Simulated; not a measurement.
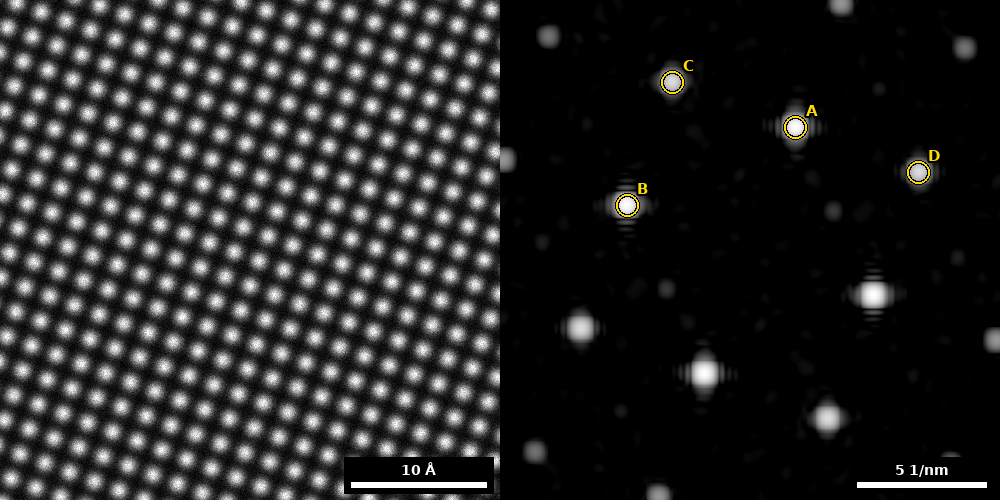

Z-contrast image of a crystal. Simulated incoherent Z contrast: every atom adds Z^1.7 spread by a probe of 0.91 Å full width; channelling and multiple scattering are left out. The display is stretched by a gamma of 0.8; percentages refer to the linear signal. Shot noise was added.

The right panel is the modulus of the image's Fourier transform on a logarithmic scale.

Q: Which lattice spacings do the marked spots stand for, and what angle do A and B enclose?

A: 2.0 Å, B: 2.0 Å, C: 1.4 Å, D: 1.4 Å; A and B enclose about 90°.

The crystal is TiH (Pnma, No. 62) along [001]; the spots are (210), (-2 1 0), (020) and (400). Model: the end point of a relaxation with the program, DFT PBE, scalar-relativistic, plane waves, PAW; the starting structure was generated, so it need not be a known form of this composition.

Cost: the PBE cell relaxation behind this (8 atoms in its input) took 5.6 min of wall time on one thread of Intel Xeon at 2.5 GHz (Skylake/Cascade Lake), with a peak memory of 0.66 GiB. The host was shared, and the program was a development build.
